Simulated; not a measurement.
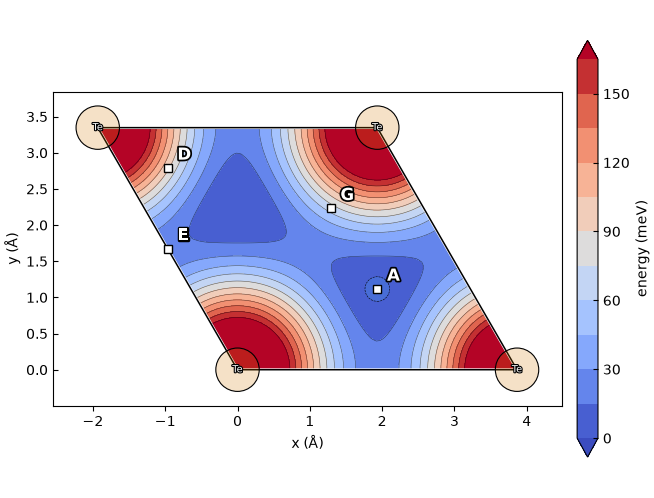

CO on a two-dimensional sheet of HfTe₂ of the 1H type (12 atoms of substrate and one adsorbate in a 2 × 2 cell). 
- CO (O end down) is moved over the surface cell at a fixed height above a rigid substrate; the origin of the map has the adsorbate above Te5; the height is held at 2.90 Å.
- Places are given modulo a cell vector. The map is drawn in real space over the plane of the surface.
- The scan uses a 6 × 6 grid; 10 points were computed and 26 follow by symmetry.
- Places are given in fractions of the 1 × 1 surface cell.
- Energies: meV, counted from the lowest grid point.
- At a fixed height the lowest place need not be the adsorption site.
- The calculation used DFT PBE+D3(BJ), scalar-relativistic, plane waves, PAW. Settings: cutoff 420 eV, k-mesh 6×6×1, gaussian smearing 0.05 eV, no spin polarisation.

Drawn: filled contours, labelled circles for the atoms of the top layer and small ones for the second layer, the outline of one cell of the plane, one colour for all values above the top of the scale, lettered points. Between grid points the surface is interpolated.

Question: Is D the lowest point of the computed grid?

Answer: No. D lies 93 meV above the lowest grid point, which is at a threefold hollow, (2/6, 4/6) of the cell vectors.

Question: What kind of point is each of A, D, E, G: minimum, saddle, maximum or slope?

Answer: A: minimum; D: on a slope; E: saddle point; G: on a slope. (In these two coordinates alone; a stationary point may lie a little off the grid point.)

PAW datasets: the set soft_1.

Timing: a run of the calculation behind this (14 atoms in its input) needed 28 min of wall time on 2 threads of Arm Neoverse V2. The command was `dft run input.yaml --threads 2 --pin off --max-ram 6144MiB --backend cpu --events-out ev --progress --plain --runs-dir out`. The host was shared with other jobs. The program was a development build.
